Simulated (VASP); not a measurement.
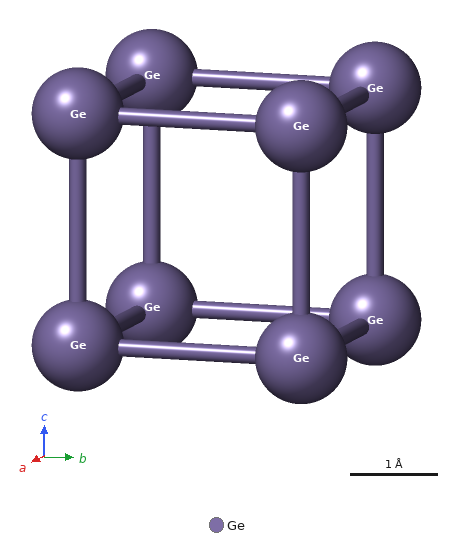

**Figure 1.** The starting structure (ball-and-stick view of the cell of the calculation, seen slightly off an axis).

Run report: Ge, geometry relaxation

The run: geometry relaxation of Ge (Pm-3m, 1 atom in the cell). Method and program: Kohn-Sham DFT of a periodic cell, RPBE, VASP PAW PBE potentials, recommended, no spin polarisation (VASP 6.6.1).

The structure was built on a prototype by a generator; it need not be a known phase.

OSZICAR
```
N       E                     dE             d eps       ncg     rms          rms(c)
DAV:   1     0.558987260605E+02    0.55899E+02   -0.77255E+03  1272   0.351E+03
DAV:   2     0.903761077686E+00   -0.54995E+02   -0.52872E+02  1267   0.406E+02
DAV:   3    -0.385498254398E+01   -0.47587E+01   -0.47163E+01  1391   0.730E+01
DAV:   4    -0.393405209778E+01   -0.79070E-01   -0.79058E-01  1363   0.106E+01
DAV:   5    -0.393499005769E+01   -0.93796E-03   -0.93794E-03  1391   0.126E+00    0.153E+00
DAV:   6    -0.393273796909E+01    0.22521E-02   -0.80668E-03  1437   0.213E+00    0.880E-01
DAV:   7    -0.393313441741E+01   -0.39645E-03   -0.71633E-03  1415   0.164E+00    0.840E-02
DAV:   8    -0.393324158674E+01   -0.10717E-03   -0.99977E-04  1439   0.764E-01    0.376E-02
DAV:   9    -0.393324495866E+01   -0.33719E-05   -0.47185E-05  1400   0.152E-01    0.856E-03
DAV:  10    -0.393324511920E+01   -0.16054E-06   -0.13626E-06  1068   0.150E-02
   1 F= -.39332451E+01 E0= -.39329981E+01  d E =-.393325E+01
```

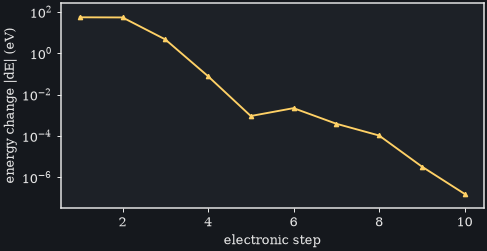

**Figure 2.** Convergence of the self-consistent field: energy change |dE| against the electronic step. It takes 10 electronic steps. The density is held fixed in the first few steps, and dE rises again when its update begins.

Parts of OUTCAR
```
SYSTEM = Ge
   PREC = Accurate
   ENCUT = 520
   EDIFF = 1E-6
   ISMEAR = 0
   LREAL = .False.
   LASPH = .True.
   NELM = 80
   ISIF = 2
   GGA = RP
   IBRION = 2
   NSW = 40
   EDIFFG = -0.01

 ion  position               nearest neighbor table
   1  0.000  0.000  0.000-

  LATTYP: Found a simple cubic cell.
 ALAT       =     2.7104700000

  Lattice vectors:

 A1 = (   2.7104700000,   0.0000000000,   0.0000000000)
 A2 = (   0.0000000000,   2.7104700000,   0.0000000000)
 A3 = (   0.0000000000,   0.0000000000,   2.7104700000)

Analysis of symmetry for initial positions (statically):
=====================================================================
 Subroutine PRICEL returns:
 Original cell was already a primitive cell.

 Routine SETGRP: Setting up the symmetry group for a
 simple cubic supercell.

 Subroutine GETGRP returns: Found 48 space group operations
 (whereof 48 operations were pure point group operations)
 out of a pool of 48 trial point group operations.

The static configuration has the point symmetry O_h .

Analysis of symmetry for dynamics (positions and initial velocities):
=====================================================================
 Subroutine PRICEL returns:
 Original cell was already a primitive cell.

 Routine SETGRP: Setting up the symmetry group for a
 simple cubic supercell.

 Subroutine GETGRP returns: Found 48 space group operations
 (whereof 48 operations were pure point group operations)
 out of a pool of 48 trial point group operations.

The dynamic configuration has the point symmetry O_h .

 Subroutine INISYM returns: Found 48 space group operations
 (whereof 48 operations are pure point group operations),
 and found     1 'primitive' translations

----------------------------------------------------------------------------------------

                                     Primitive cell

  volume of cell :      19.9129

  direct lattice vectors                    reciprocal lattice vectors
     2.710470000  0.000000000  0.000000000     0.368939704  0.000000000  0.000000000
     0.000000000  2.710470000  0.000000000     0.000000000  0.368939704  0.000000000
     0.000000000  0.000000000  2.710470000     0.000000000  0.000000000  0.368939704

  length of vectors
     2.710470000  2.710470000  2.710470000     0.368939704  0.368939704  0.368939704

  position of ions in fractional coordinates (direct lattice)
     0.000000000  0.000000000  0.000000000

  ion indices of the primitive-cell ions
   primitive index   ion index
                 1           1

----------------------------------------------------------------------------------------

 KPOINTS: regular mesh

Automatic generation of k-mesh.
 Grid dimensions read from file:
 generate k-points for:   10   10   10

 Generating k-lattice:

  Cartesian coordinates                     Fractional coordinates (reciprocal lattice)
     0.036893970  0.000000000  0.000000000     0.100000000  0.000000000  0.000000000
     0.000000000  0.036893970  0.000000000     0.000000000  0.100000000  0.000000000
     0.000000000  0.000000000  0.036893970     0.000000000  0.000000000  0.100000000

  Length of vectors
     0.036893970  0.036893970  0.036893970

  Shift w.r.t. Gamma in fractional coordinates (k-lattice)
     0.000000000  0.000000000  0.000000000

 Subroutine IBZKPT returns following result:
 ===========================================

 Found     56 irreducible k-points:

 Following reciprocal coordinates:
            Coordinates               Weight
  0.000000  0.000000  0.000000      1.000000
  0.100000  0.000000  0.000000      6.000000
  0.200000  0.000000  0.000000      6.000000
  0.300000  0.000000  0.000000      6.000000
  0.400000  0.000000  0.000000      6.000000
  0.500000  0.000000  0.000000      3.000000
  0.100000  0.100000  0.000000     12.000000
  0.200000  0.100000  0.000000     24.000000
  0.300000  0.100000  0.000000     24.000000
  0.400000  0.100000  0.000000     24.000000
  0.500000  0.100000  0.000000     12.000000
  0.200000  0.200000  0.000000     12.000000
  0.300000  0.200000  0.000000     24.000000
  0.400000  0.200000  0.000000     24.000000
  0.500000  0.200000  0.000000     12.000000
  0.300000  0.300000  0.000000     12.000000
  0.400000  0.300000  0.000000     24.000000
  0.500000  0.300000  0.000000     12.000000
  0.400000  0.400000  0.000000     12.000000
  0.500000  0.400000  0.000000     12.000000
  0.500000  0.500000  0.000000      3.000000
  0.100000  0.100000  0.100000      8.000000
  0.200000  0.100000  0.100000     24.000000
  0.300000  0.100000  0.100000     24.000000
 [... further k-points ...]
   k-points           NKPTS =     56   k-points in BZ     NKDIM =     56   number of bands    NBANDS=     11
   number of dos      NEDOS =    301   number of ions     NIONS =      1
   total plane-waves  NPLWV =   8000
   dimension x,y,z NGX =    20 NGY =   20 NGZ =   20
   dimension x,y,z NGXF=    40 NGYF=   40 NGZF=   40
   ions per type =               1
   NGX,Y,Z   is equivalent  to a cutoff of  12.27, 12.27, 12.27 a.u.
   NGXF,Y,Z  is equivalent  to a cutoff of  24.53, 24.53, 24.53 a.u.
 SYSTEM =  Ge
   PREC   = accura    normal or accurate (medium, high low for compatibility)
   ISTART =      0    job   : 0-new  1-cont  2-samecut
   ICHARG =      2    charge: 1-file 2-atom 10-const
   ISPIN  =      1    spin polarized calculation?
   LNONCOLLINEAR =      F non collinear calculations
   LSORBIT =      F    spin-orbit coupling
   LASPH  =      T    aspherical Exc in radial PAW
   ENCUT  =  520.0 eV  38.22 Ry    6.18 a.u.   5.04  5.04  5.04*2*pi/ulx,y,z
   NELM   =     80;   NELMIN=  2; NELMDL= -5     # of ELM steps
   EDIFF  = 0.1E-05   stopping-criterion for ELM
   LREAL  =      F    real-space projection
   EDIFFG = -.1E-01   stopping-criterion for IOM
   NSW    =     40    number of steps for IOM
   IBRION =      2    ionic relax: 0-MD 1-quasi-New 2-CG
   NFREE  =      1    steps in history (QN), initial steepest desc. (CG)
   ISIF   =      2    stress and relaxation
   ISYM   =      2    0-nonsym 1-usesym 2-fastsym
   POTIM  = 0.5000    time-step for ionic-motion
   TEBEG  =    0.0;   TEEND  =   0.0 temperature during run
   PSTRESS=    0.0 pullay stress
   NELECT =      14.0000    total number of electrons
   NUPDOWN=      -1.0000    fix difference up-down
   EMIN   =  10.00;   EMAX   =-10.00  energy-range for DOS
   EFERMI =   0.00;   METHOD = LEGACY
   ISMEAR =     0;   SIGMA  =   0.05  broadening in eV -4-tet -1-fermi 0-gaus
   EFERMI_NEDOS =   21; number of points for ismear=-14 and -15
   IALGO  =     38    algorithm
   IMIX   =      4    mixing-type and parameters
     AMIX     =   0.40;   BMIX     =  1.00
     AMIX_MAG =   1.60;   BMIX_MAG =  1.00
  volume/ion in A,a.u.               =      19.91       134.38
  Fermi-wavevector in a.u.,A,eV,Ry     =   1.455703  2.750881 28.831731  2.119072
  Thomas-Fermi vector in A             =   2.572707
   LORBIT       =      0    0 simple, 1 ext, 2 COOP (PROOUT), +10 PAW based schemes
   GGA     = RP    functional components
   LHFCALC =     F    Hartree Fock is set to
   AEXX    =    0.0000 exact exchange contribution
   IVDW    =     0    specifies the selected vdW correction
   LEPSILON=     F    determine dielectric tensor
   LRPA    =     F    only Hartree local field effects (RPA)
 conjugate gradient relaxation of ions
 non-spin polarized calculation
 Gauss-broadening in eV      SIGMA  =   0.05
  energy-cutoff  :      520.00
  volume of cell :       19.91
 maximum number of plane-waves:       554
   NGX = 11   NGY = 11   NGZ = 11

 number of electron      13.9999969 magnetization

 Free energy of the ion-electron system (eV)
  ---------------------------------------------------
  ext. energy  EPLUGINS =         0.00000000
  ---------------------------------------------------
  free energy    TOTEN  =        -3.93324512 eV

  energy without entropy =       -3.93275106  energy(sigma->0) =       -3.93299809

 E-fermi :   6.0214     XC(G=0): -10.7997     alpha+bet :-11.8414

 val. band max:        5.9925419442   @ k =   0.3000   0.3000   0.2000
 cond. band min:       6.1433893872   @ k =   0.4000   0.4000   0.3000
 fundamental gap:      0.1508474429
 Fermi energy:         6.0213871811

 k-point     1 :       0.0000    0.0000    0.0000
  band No.  band energies     occupation
      1     -18.7032      2.00000
      2     -18.7032      2.00000
      3     -18.4627      2.00000
      4     -18.4627      2.00000
      5     -18.4627      2.00000
      6      -6.6895      2.00000
      7      12.6492      0.00000
      8      12.6492      0.00000
      9      12.6492      0.00000
     10      15.9859      0.00000
     11      15.9859      0.00000

 k-point     2 :       0.1000    0.0000    0.0000
  band No.  band energies     occupation
      1     -18.7019      2.00000
      2     -18.6851      2.00000
      3     -18.4687      2.00000
      4     -18.4687      2.00000
      5     -18.4622      2.00000
      6      -6.4941      2.00000
      7      10.2938      0.00000
      8      12.8367      0.00000
      9      12.8367      0.00000
     10      16.1602      0.00000
     11      17.4621      0.00000

 k-point     3 :       0.2000    0.0000    0.0000
  band No.  band energies     occupation
      1     -18.6987      2.00000
      2     -18.6377      2.00000
      3     -18.4845      2.00000
      4     -18.4845      2.00000
      5     -18.4609      2.00000
      6      -5.9115      2.00000
      7       7.0487      0.00000
      8      13.3789      0.00000
      9      13.3789      0.00000
     10      16.6771      0.00000
     11      18.3196      0.00000

 k-point     4 :       0.3000    0.0000    0.0000
  band No.  band energies     occupation
      1     -18.6946      2.00000
      2     -18.5794      2.00000
      3     -18.5039      2.00000
      4     -18.5039      2.00000
      5     -18.4593      2.00000
      6      -4.9637      2.00000
      7       4.0920      2.00000
      8      14.1981      0.00000
      9      14.1981      0.00000
     10      17.5096      0.00000
     11      19.2281      0.00000

 k-point     5 :       0.4000    0.0000    0.0000
  band No.  band energies     occupation
      1     -18.6913      2.00000
      2     -18.5325      2.00000
      3     -18.5196      2.00000
      4     -18.5196      2.00000
      5     -18.4580      2.00000
      6      -3.7605      2.00000
      7       1.6588      2.00000
      8      15.0803      0.00000
      9      15.0803      0.00000
     10      18.5404      0.00000
     11      20.3778      0.00000

 [... the levels of 18 k-points are left out ...]

 k-point    24 :       0.3000    0.1000    0.1000
  band No.  band energies     occupation
      1     -18.6670      2.00000
      2     -18.5667      2.00000
      3     -18.5116      2.00000
      4     -18.5104      2.00000
      5     -18.4712      2.00000
      6      -4.5746      2.00000
      7       4.4623      2.00000
      8      11.7878      0.00000
      9      12.4889      0.00000
     10      20.3631      0.00000
     11      20.5672      0.00000

 [... further k-points ...]

------------------------ aborting loop because EDIFF is reached ----------------------------------------

  FORCE on cell =-STRESS in cart. coord.  units (eV):
  Direction    XX          YY          ZZ          XY          YZ          ZX
  --------------------------------------------------------------------------------------
  -------------------------------------------------------------------------------------
  Total        0.1206904      0.1206904      0.1206904      0.0000000      0.0000000      0.0000000
  in kB        9.7106787      9.7106787      9.7106787      0.0000000      0.0000000      0.0000000
  external PRESSURE =       9.7106787 kB  Pullay stress =       0.0000000 kB

 VOLUME and BASIS-vectors are now :
 -----------------------------------------------------------------------------
  energy-cutoff  :      520.00
  volume of cell :       19.91
      direct lattice vectors                 reciprocal lattice vectors
     2.710470000  0.000000000  0.000000000     0.368939704  0.000000000  0.000000000
     0.000000000  2.710470000  0.000000000     0.000000000  0.368939704  0.000000000
     0.000000000  0.000000000  2.710470000     0.000000000  0.000000000  0.368939704

 POSITION                                       TOTAL-FORCE (eV/Angst)
 -----------------------------------------------------------------------------------
      0.00000      0.00000      0.00000         0.000000      0.000000      0.000000
 -----------------------------------------------------------------------------------
    total drift:                                0.000000      0.000000      0.000000

  FREE ENERGIE OF THE ION-ELECTRON SYSTEM (eV)
  ---------------------------------------------------
  free  energy   TOTEN  =        -3.9332451192 eV

  energy  without entropy=       -3.9327510609  energy(sigma->0) =       -3.93299809

 reached required accuracy - stopping structural energy minimisation
```

CONTCAR
```
Ge
   1.00000000000000
     2.7104699999999999    0.0000000000000000    0.0000000000000000
     0.0000000000000000    2.7104699999999999    0.0000000000000000
     0.0000000000000000    0.0000000000000000    2.7104699999999999
  Ge
     1
Direct
     0.0000000000000000    0.0000000000000000    0.0000000000000000

  0.00000000E+00  0.00000000E+00  0.00000000E+00
```

This output came from the following input.

INCAR
```
SYSTEM = Ge
PREC     = Accurate       ! precision mode
ENCUT    = 520            ! plane-wave cutoff, eV
EDIFF    = 1E-6           ! SCF threshold, eV
ISMEAR   = 0              ! smearing method
SIGMA    = 0.05           ! smearing width, eV
LREAL    = .False.        ! projectors in reciprocal space
LASPH    = .True.         ! aspherical terms in the spheres
NELM     = 80             ! most SCF steps
ALGO     = Normal         ! electronic algorithm
ISIF     = 2              ! what is computed and relaxed
LWAVE    = .False.        ! write WAVECAR
LCHARG   = .False.        ! write CHGCAR
GGA      = RP             ! functional
IBRION   = 2              ! ionic algorithm
NSW      = 40             ! ionic steps
EDIFFG   = -0.01          ! ionic threshold
```

KPOINTS
```
regular mesh
0
Gamma
  10 10 10
  0 0 0
```

POSCAR
```
Ge
1.0
    2.7104700000      0.0000000000      0.0000000000
    0.0000000000      2.7104700000      0.0000000000
    0.0000000000      0.0000000000      2.7104700000
Ge
1
Direct
    0.0000000000      0.0000000000      0.0000000000
```

Launched with:
```bash
cat potpaw_PBE.64/Ge_d/POTCAR > POTCAR
mpirun -np 1 vasp_std > vasp.out
```

Summary

| quantity | value |
| --- | --- |
| outcome | converged |
| space group (tolerance 0.01 Å) | Pm-3m (221) |
| electrons treated | 14 |
| free energy | −3.9332 eV |
| Fermi energy | 6.021 eV |
| gap on the k-point mesh | none (metallic) |
| pressure | 0.97 GPa |
| final volume | 19.91 Å³ |
| largest force (length of the vector) | under 0.001 eV/Å |
| hardware | 1 thread of Intel Xeon (Sapphire Rapids), 192 GiB of memory available, shared host |
| wall time | 5.7 s |
| peak memory | 0.12 GiB |
